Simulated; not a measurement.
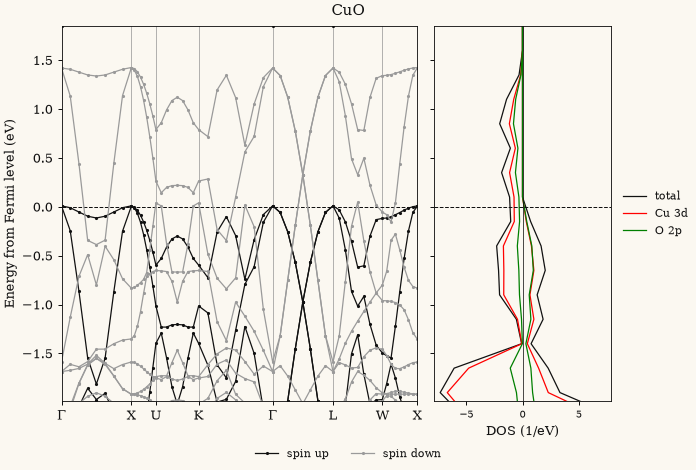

Write a caption that states what the plot shows.

Band structure and density of states of CuO, space group Fm-3m, 4 atoms in the cell. Method: DFT with r2SCAN, PAW plane waves, spin-polarised, 7×7×7 k mesh, 500 eV cutoff, Fermi-Dirac smearing of 0.1 eV. Energies are counted from the Fermi level. The path runs straight from each named point to the next. The partial curves are projected on Löwdin-orthogonalised atomic shells. Spin-down states are drawn negative.

A metal: bands cross the Fermi level along this path. At W the nearest levels lie 0.05 eV below and 1.34 eV above the Fermi level. The density of states at the Fermi level isn't well fixed here: it changes fast, and within 0.3 eV it runs from 1.1 to 3.1 per eV and cell. By projected weight, the states within 0.3 eV of the Fermi level are Cu 3d (65 %) and O 2p (35 %).

The structure was built from a prototype or by substitution, so it need not be a known phase.

Cost: the run behind this (4 atoms in its input) took 33 s of wall time on one thread (processor not recorded). The program was a development build.
